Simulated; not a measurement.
## Electronic structure of Sm2C3 in real space

```
Sm C
1.0
     4.21006    0.00000    0.00000
    -2.10503    3.64602    0.00000
     0.00000    0.00000    5.37129
Sm C
2 3
Direct
  0.33333 0.66667 0.23930
  0.66667 0.33333 0.76070
  0.33333 0.66667 0.71460
  0.66667 0.33333 0.28540
  0.00000 0.00000 0.00000
```

Space group P-3m1; a structure generated by program, which may or may not match a known phase; computed without spin polarisation; no Hubbard U on the f states and no spin–orbit coupling.

The calculation used DFT PBE, scalar-relativistic, plane waves, PAW; 4f electrons in the core of a trivalent norm-conserving potential.

The density is the valence pseudo-density of a pseudopotential calculation; it isn't the true density close to the nuclei.

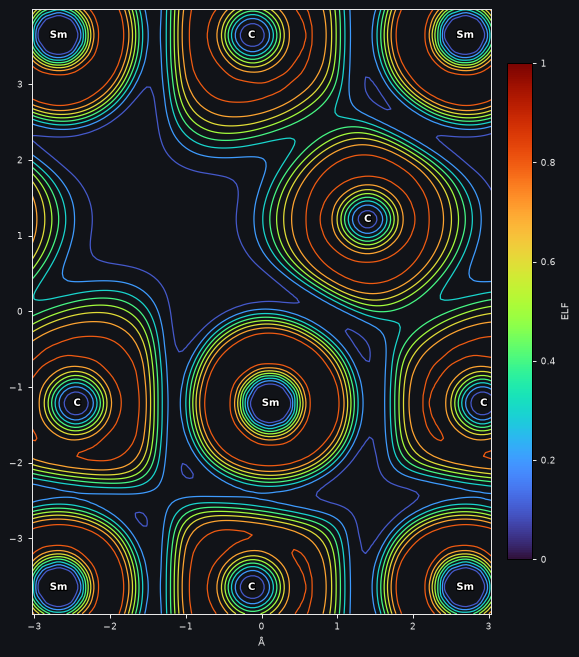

Figure 1. Electron localisation function on the (110) plane of the conventional cell.

### Read the bonding off the picture.

Atoms in the plane: Sm and C. Sm–C (2.44 Å): the ELF peaks at about 0.80 in the valence shell of C, 0.7 Å from its nucleus, and drops to about 0.20 between the two atoms; no localised pair shows between them. Sm–C (2.55 Å): the ELF peaks at about 0.80 in the valence shell of C, 0.7 Å from its nucleus, and drops to about 0.15 between the two atoms: no localised pair shows between them. Sm–C (2.75 Å): the ELF is about 0.10 at the midpoint (no shared electron pair shows on this line). Sm–C (2.82 Å): the ELF peaks at about 0.80 in the valence shell of C, 0.8 Å from its nucleus, and drops to about 0.10 between the two atoms (no localised pair shows between them). The features right at Sm lie inside the core regions, where the map follows smoothed inner orbitals and isn't to be read closely.

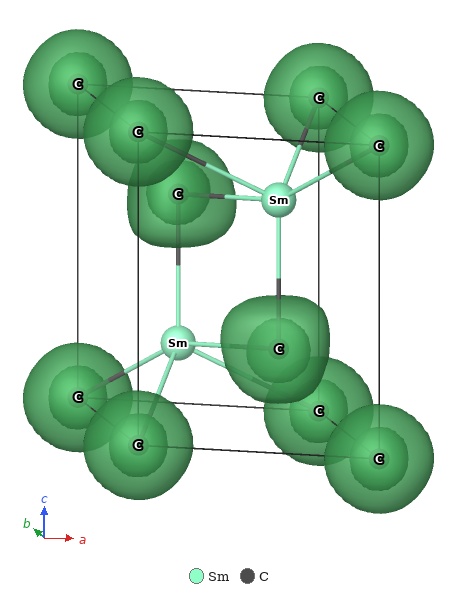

Figure 2. Isosurface of the electron localisation function at 0.75 (green), seen slightly off an axis. Only the valence region is drawn (cores and ρ < 0.01 e/Å³ removed). Sticks mark near contacts.

### What do the ELF domains correspond to?

At this value the surface marks out three regions wrapped around C (the valence shell of each), counted in one cell of 5 atoms. Any copies at cell faces, edges or corners count once.

### Does the calculation make it a metal, or give it a gap?

It has no gap at the Fermi level at this level of theory.

Cost: the PBE cell relaxation behind this (5 atoms in its input) needed 7.9 min of wall time on one thread of Intel Xeon at 2.5 GHz (Skylake/Cascade Lake), with a peak memory of 0.68 GiB. Command: `dft run input.yaml --threads 1 --pin off --max-ram 2560MiB --backend cpu --events-out ev --progress --plain --runs-dir out`. The host was shared, and the program was a development build.
